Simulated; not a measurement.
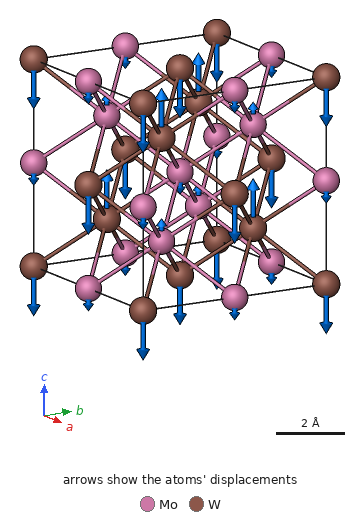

The lowest optical mode of crystalline MoW (a generated structure), space group Fd-3m (No. 227), at the zone centre. The blue arrows give the relative displacements of the atoms. The picture is a ball-and-stick view of the conventional cell (4 times the calculation's cell), seen from a free direction. Lengths and directions refer to the drawn axes.

Theory: DFT PBE, scalar-relativistic, plane waves, PAW.

Input file:
```yaml
crystal:
  lattice:
    - [0.0, 3.1729815916, 3.1729815916]
    - [3.1729815916, 0.0, 3.1729815916]
    - [3.1729815916, 3.1729815916, 0.0]
  atoms:
    - { symbol: Mo, position: [0.75, 0.75, 0.75] }
    - { symbol: Mo, position: [0.5, 0.5, 0.5] }
    - { symbol: W, position: [0.25, 0.25, 0.25] }
    - { symbol: W, position: [0.0, 0.0, 0.0] }
basis:
  ecutwfc: 420
kpoints:
  mp_grid: { grid: [12, 12, 12] }
hamiltonian:
  xc: pbe
scf:
  occupations: { method: fermi_dirac, width: 0.15 }
output:
  eigenvalues: true
phonons:
  method: dfpt
  eigenvectors: true
  qmesh: [2, 2, 2]
  temperatures: { t_max: 1000, t_step: 100 }
  qpath:
    path:
      - [[0.0, 0.0, 0.0], [0.5, 0.0, 0.5], [0.625, 0.25, 0.625]]
      - [[0.375, 0.375, 0.75], [0.0, 0.0, 0.0], [0.5, 0.5, 0.5], [0.5, 0.25, 0.75], [0.5, 0.0, 0.5]]
    npoints: 8
```

Run as
```bash
dft run input.yaml --threads 1 --pin off --max-ram 2560MiB --backend cpu --events-out ev --progress --plain --runs-dir out
```

The frequencies depend somewhat on the k-mesh and the smearing.

**Is the structure stable against all modes at this point?**

Yes: this softest mode has a real frequency, and so have all others here. That speaks for this wave vector alone: the rest of the zone isn't judged here. This is the T₂g mode (triply degenerate; one member of the set is drawn) at 163 cm⁻¹, the lowest optical level, Raman-active by symmetry. All motion is along c; atoms of one kind move against one another, with no net shift of any sublattice; the kinetic energy is shared as W 95 %, Mo 5 %.

Cost: the PBE phonon run behind this needed 33 min on one thread of Intel Xeon at 2.5 GHz (Skylake/Cascade Lake), with a peak memory of 1.9 GiB. The host was shared, and the program was a development build.
